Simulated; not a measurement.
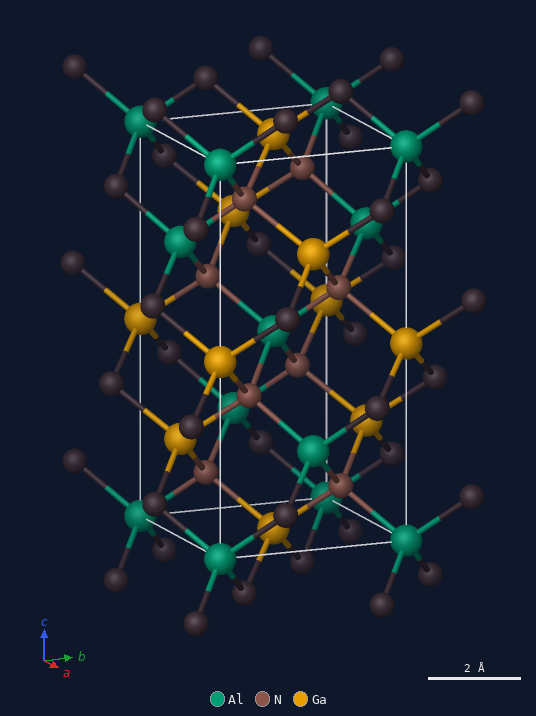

Shown here is a ball-and-stick view of the crystal, taken slightly off an axis. Atoms at the boundary of the conventional unit cell (the box) are drawn once for each face, edge or corner they touch. Periodic images bonded to atoms of the box are shown as well, in fainter colours.

AlGaN2, chalcopyrite, space group I-42d (No. 122), a = 4.431 Å, b = 4.431 Å, c = 8.871 Å, α = 90.00°, β = 90.00°, γ = 90.00°. The model was built from a structure type filled with these elements by a generator (whether the compound takes this form wasn't checked). Earlier steps of the study may have refined or changed the cell and positions. It was run through an electronic-structure code as a DFT input.

This one geometry was computed with an electronic-structure code (DFT, plane waves, PAW) at five levels of theory: r2SCAN, PBE0, PBE, HSE06 and PBE with spin-orbit coupling. It was relaxed beforehand with r2SCAN.

Q: Which level gives the highest pressure at this volume, and what does that say about its equilibrium volume?

A: Highest: PBE (5.4 GPa) and PBE with spin-orbit coupling (5.4 GPa), which points to the largest equilibrium volume. Lowest, with the smallest volume: r2SCAN (0.0 GPa), PBE0 (-0.5 GPa) and HSE06 (-0.3 GPa). Levels within 0.5 GPa of each other can't be told apart.

Q: How does the band gap change with the level of theory?

A: PBE with spin-orbit coupling: a gap of 2.91 eV, direct; PBE: a gap of 2.91 eV, direct; r2SCAN: a gap of 3.43 eV, direct; HSE06: a gap of 4.23 eV, direct; PBE0: a gap of 4.93 eV, direct.

Q: Collect the results in a table.

A:
| level | cutoff (eV) | k-mesh of the run's cell | gap (eV) | pressure (GPa) |
| --- | --- | --- | --- | --- |
| r2SCAN | 500 | 8×8×8 | 3.43 | 0.0 |
| PBE0 | 420 | 6×6×6 | 4.93 | -0.5 |
| PBE | 420 | 8×8×8 | 2.91 | 5.4 |
| HSE06 | 420 | 6×6×6 | 4.23 | -0.3 |
| PBE with spin-orbit coupling | 420 | 8×8×8 | 2.91 | 5.4 |

Gaps are taken on the k-mesh, the band path or extra points of each run.

Cost: 5 timed runs behind this (inputs of 8 atoms) needed 10 s to 1.8 min of wall time each (median 17 s), on 2 threads of AMD EPYC 7R13 (Zen 3), plus one NVIDIA H100 GPU for 3 of the runs. Of these: PBE band structure, 11 s on 2 threads; r2SCAN single point, 17 s on 2 threads; PBE0 single point, 81 s on one NVIDIA H100 GPU, with 2 threads; HSE06 single point, 1.8 min on one NVIDIA H100 GPU, with 2 threads. This isn't a like-for-like benchmark. The hosts were shared, and the program was a development build.
